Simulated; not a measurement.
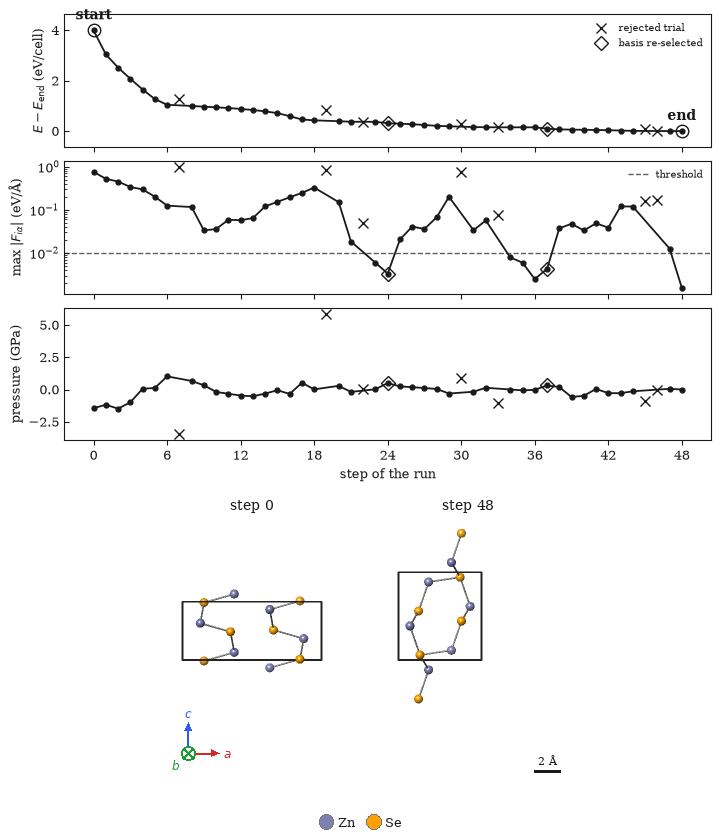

First and last geometry of a relaxation of crystalline ZnSe (built on the GeS-62 type type), with the history of the run. The picture is a ball-and-stick view of the cell of the calculation, seen along the b axis.

Theory: DFT, PBEsol, plane waves, PAW.

The input:
```yaml
crystal:
  lattice:
    - [10.90395045, 0.0, 0.0]
    - [0.0, 3.64431586, 0.0]
    - [0.0, 0.0, 4.5748139]
  atoms:
    - { symbol: Zn, position: [0.87224634, 0.25, 0.36689105] }
    - { symbol: Zn, position: [0.12775366, 0.75, 0.63310895] }
    - { symbol: Zn, position: [0.62775366, 0.75, 0.86689105] }
    - { symbol: Zn, position: [0.37224634, 0.25, 0.13310895] }
    - { symbol: Se, position: [0.65483072, 0.25, 0.51478817] }
    - { symbol: Se, position: [0.34516928, 0.75, 0.48521183] }
    - { symbol: Se, position: [0.84516928, 0.75, 0.01478817] }
    - { symbol: Se, position: [0.15483072, 0.25, 0.98521183] }
kpoints:
  mp_grid: { grid: [2, 6, 6] }
hamiltonian:
  xc: pbesol
scf:
  occupations: { method: fermi_dirac, width: 0.03 }
relax:
  f_tol: 0.01
  cell: {}
  max_steps: 120
output:
  write_density: true
  write_potential: true
  elf: true
  volumetric_format: npy
```

Command:
```bash
dft run input.yaml --threads 2 --pin off --max-ram 18432MiB --backend cpu --events-out ev --progress --plain --runs-dir out
```

Read the history and describe the run.

Answer. The run was cut off at its time limit before the program reported convergence, but its last step already meets the force threshold: the largest component is 0.0016 eV/Å against 0.01 eV/Å. The pressure is within 0.01 GPa of its target. The largest moves relative to the cell, 3.00 Å, are those of Se5, Se6, Se7 and Se8. Se7 goes roughly along [−1 0 3]. By element the largest moves are Se 3.00 Å, Zn 1.69 Å. The volume changes by +1.6 %, with a 10.904 → 6.514 Å (−40.3 %), b 3.644 → 4.112 Å (+12.8 %), c 4.575 → 6.896 Å (+50.7 %). Some distances before and after: Zn1–Se8 4.183 → 2.498 Å, Zn1–Se5 2.465 → 2.415 Å, Zn1–Se7 2.450 → 2.459 Å. New near contacts form: Zn1–Se8 (4.18 → 2.50 Å), Zn2–Se7 (4.18 → 2.50 Å), Zn3–Se6 (4.18 → 2.50 Å), Zn4–Se5 (4.18 → 2.50 Å). Bond angles that change, for instance: Se8–Zn2–Se8 96.1° → 113.5°, Zn4–Se6–Zn4 96.1° → 113.5°, Se6–Zn2–Se8 93.7° → 111.0°. The space group stays Pnma (No. 62). The energy falls by 3.996 eV per cell of the calculation in 39 accepted moves (48 points after the start). Largest force component: 0.76 eV/Å at the start, 0.0016 eV/Å at the end. The pressure goes from −1.45 to 0.00 GPa. The line search rejected the trial steps at points 7, 19, 22, 30, 33, 45, 46 of the run, counted from 0. At 2 points the geometry stayed and the basis and grid were re-selected for the new cell (energy shift of 55.4 meV per cell of the calculation at most each time).

Cost: the PBEsol relaxation behind this (8 atoms in its input) was stopped at its time limit after 9.2 min of wall time on 2 threads of AMD EPYC 7R13 (Zen 3), with a peak memory of 0.9 GiB. The host was shared, so the time is rough. The program was a development build.
